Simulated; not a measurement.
System: Al₂O₃.

Computed with an electronic-structure code: relaxed lattice of one prototype by several density functionals, zero stress, symmetry kept, spin-unpolarised plane waves.

```
            setting          value
          prototype  corundum host
      atoms in cell             10
periodic directions              3
```

Predict the volume per atom by functional. The cases: PBEsol; r2SCAN; PBE.

r2SCAN gives 8.495 Å³, PBEsol 8.562 Å³ and PBE 8.761 Å³. The lattice constant a, in Å, is 4.774 for PBEsol, 4.759 for r2SCAN and 4.809 for PBE. The lattice constant c, in Å, is 13.015 for PBEsol, 12.995 for r2SCAN and 13.125 for PBE.

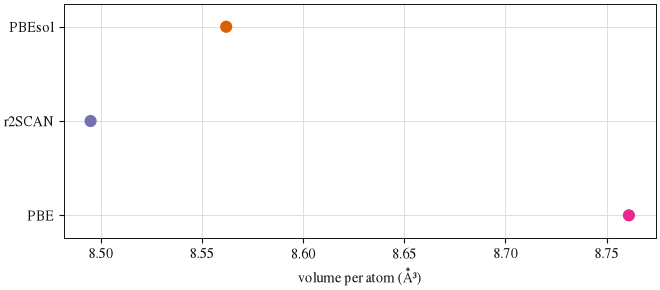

Cost: 3 timed runs behind this (inputs of 10 atoms) took 5.6 to 24 s of wall time each, on 2 threads of AMD EPYC 7R13 (Zen 3). The machines were shared, and the program was a development build.
